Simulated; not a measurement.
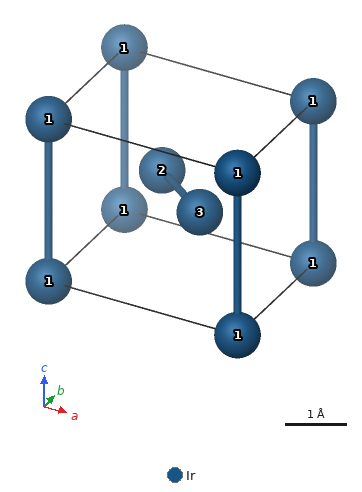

Fig. 1: The input geometry (ball-and-stick view of the cell of the calculation, seen slightly off an axis; atoms are numbered from 1 in the order of the input).

**Run report: Ir, single-point calculation**

System: Ir (3 atoms in the cell).
Method: DFT, RPBE, plane waves (420 eV) with PAW, scalar-relativistic, no spin polarisation.

It belongs to a series of runs on one base structure; here: volume × 1.08. Figures and captions count atoms from 1; the log counts them from 0 in places.

**What the program printed**
```
Engine: dft, aarch64-unknown-linux-gnu
Pseudopotentials: kind: paw
Pseudopotential: Ir, paw, valence charge 17, recommended cutoff 420 eV (normal), [file]
Functional definition: RPBE
  parameter kappa = 0.804
  parameter beta = 0.06672455060314922
  exchange = rpbe_x(kappa = kappa, mu = beta*pi^2/3)
  correlation = pbe_c(beta = beta)
Crystal: 3 atoms, lattice volume = 49.131 Å³
Basis set: ecut = 420 eV, 939 PW (Γ)
Bands: 31, of which v1, the nominal top of the filled ones, is band 26 counted from 1 (25 counted from 0)
Symmetry: 24 space group operations
Space group: P6/mmm (ITA 191), of the structure as read, at distance tolerance 3.7e-5 Å
k-points: 128 of 1815
Non-local potential: Ir, projectors of the file, l = 0: 3, l = 1: 2, l = 2: 2, l = 3: 1
PAW form: soft (Blöchl's): semilocal exchange-correlation on the pseudo side does not see the compensation charge
PAW frozen core: Ir, regenerated for the run's functional, and the local potential with it (the file was generated under x = pbe(κ = 0.804, μ = 0.2195149727645171), c = pbe(β = 0.06672455060314922))
PAW one-centre angular grid: Ir, 590 points (default); XC on 64 Gauss nodes
Initial density: superposition of atomic densities (neutral atoms: chi_scale 0, normalization atom), corrected by the library's trained network
Initial wavefunctions: pseudopotential atomic-orbital guess
Functional: x = rpbe, c = pbe(β = 0.06672455060314922)
SCF iter   1: F=—  HF=-35845.130641 eV  |F-HF|=—  |Δ(HF+E_count)|=         —  Δρ=1.22e-2  dr2=1.26e-1  ethr=1.77e-3  ⟨swp⟩=4.5  Hψ=12855  notcnv=0
preconditioner: auto → none  [metal: Δε(μ)=0.006 eV  Ē_g=6.167 eV  σ=0.100 eV  W_gap=0.02  n_scr=8 (ndim 8)  ℏωp=27.5 eV  f_vac=0.000  D(μ)=5.52/eV (n_scr^D=70)  sad-step TF]
SCF iter   2: F=—  HF=-35845.133947 eV  |F-HF|=—  |Δ(HF+E_count)|=   3.31e-3  Δρ=8.97e-3  dr2=8.11e-2  ethr=2.46e-4  ⟨swp⟩=1.0  Hψ=4992  notcnv=0
SCF iter   3: F=—  HF=-35845.130656 eV  |F-HF|=—  |Δ(HF+E_count)|=   3.29e-3  Δρ=1.64e-3  dr2=1.14e-3  ethr=1.59e-4  ⟨swp⟩=1.0  Hψ=3968  notcnv=0
SCF iter   4: F=—  HF=-35845.130823 eV  |F-HF|=—  |Δ(HF+E_count)|=   1.67e-4  Δρ=4.45e-4  dr2=7.77e-5  ethr=2.24e-6  ⟨swp⟩=2.0  Hψ=5411  notcnv=0
SCF iter   5: F=—  HF=-35845.130793 eV  |F-HF|=—  |Δ(HF+E_count)|=   3.06e-5  Δρ=4.86e-5  dr2=4.38e-7  ethr=1.52e-7  ⟨swp⟩=2.1  Hψ=6570  notcnv=0
SCF iter   6: F=—  HF=-35845.130793 eV  |F-HF|=—  |Δ(HF+E_count)|=   3.21e-7  Δρ=1.53e-5  dr2=1.17e-7  ethr=1.96e-10  ⟨swp⟩=4.0  Hψ=13042  notcnv=0
SCF iter   7: F=-35845.130793 eV  HF=-35845.130793 eV  |F-HF|=2.98e-10  |Δ(HF+E_count)|=   1.95e-8  Δρ=2.56e-6  dr2=1.46e-9  ethr=1.96e-10  ⟨swp⟩=3.4  Hψ=11260  notcnv=0
SCF 1 converged in 7 iterations: F = -35845.130793 eV  dr2 = 1.46e-9
  greatest PAW one-centre occupation: 1.000 electrons in one spin orbital (limit 2), on the Ir atom at site 2 (counted from 0), in its partial waves of l = 0
SCF converged after 7 iterations
Free energy (F): -35845.130793 eV
Harris-Foulkes:  -35845.130793 eV  (|F-HF|=2.98e-10)
Internal energy: -35844.952509 eV  (E = F + TS)
E sigma→0 (E₀):  -35845.041651 eV
Entropy (-TS):   -0.178284 eV (-59.428 meV/atom)
Fermi energy:    21.484657 eV
--- Per-component energies (eV) ---
  E_band       = -435.498079
  E_kinetic    = 1857.051898
  E_local      = -3720.916500  (includes V_loc(G=0)·N_el)
  E_nonlocal   = 215.901897
  E_hartree    = 1398.540995
  E_xc         = -799.176730
  E_vxc        = -892.471649  (∫ρ·V_xc dr)
  E_paw        = -27709.315182  (= ΣΔE_a)
  E_vpaw       = -692.145612  (= ΣTr[D̂ρ^β])
  E_aug_tail   = 0.000201  (compensation charges beyond the density's cutoff)
  E_ewald      = -7086.944522
  E_core_change = -0.094566  (= ΣΔE_core)
  E_smearing   = -0.178284  (= −TS)
  E_closure    = -0.000000  (closes the sum)
  Σ components = -35845.130793   (vs F -35845.130793, Δ=0.00e0)
--- Stress (GPa, compression-positive) ---
      -19.827839      -0.000000       0.000000
       -0.000000     -19.827839       0.000000
        0.000000       0.000000     -18.044118
  P = ⅓ Tr σ = -19.2333 GPa (-192.333 kbar)
```

This output came from the following input.

**Input file**
```yaml
crystal:
  lattice:
    - [4.5112842085, 0.0, 0.0]
    - [-2.2556421042, 3.9068867283, 0.0]
    - [0.0, 0.0, 2.7875362442]
  atoms:
    - { symbol: Ir, position: [0.0, 0.0, 0.0] }
    - { symbol: Ir, position: [0.3333333333, 0.6666666667, 0.5] }
    - { symbol: Ir, position: [0.6666666667, 0.3333333333, 0.5] }
hamiltonian:
  xc: rpbe
  pseudopotentials:
    kind: paw
    paw:
      Ir: "pseudopotentials/Ir.paw"
basis:
  ecutwfc: 420
  fft_grid_basis: typed
kpoints:
  mp_grid: { grid: [11, 11, 15], shift: [0, 0, 0] }
magnetization:
  spin_polarized: false
scf:
  occupations: { method: fermi_dirac, width: 0.1 }
output:
  stress: true
```

**Results in brief**

- outcome: converged
- space group (tolerance 0.01 Å): P6/mmm (191)
- electrons treated: 51
- free energy: −35845.1308 eV
- Fermi energy: 21.485 eV
- pressure: −19.23 GPa
- hardware: 2 threads of an Arm (aarch64) CPU, shared host
- wall time: 5.9 s (CPU time 11 s)
- peak memory: 0.4 GiB

**Remarks**

Spin–orbit coupling is left out, which matters for Ir. The cell is under a tension of 19.2 GPa at this level, so it is not at its volume of zero pressure.
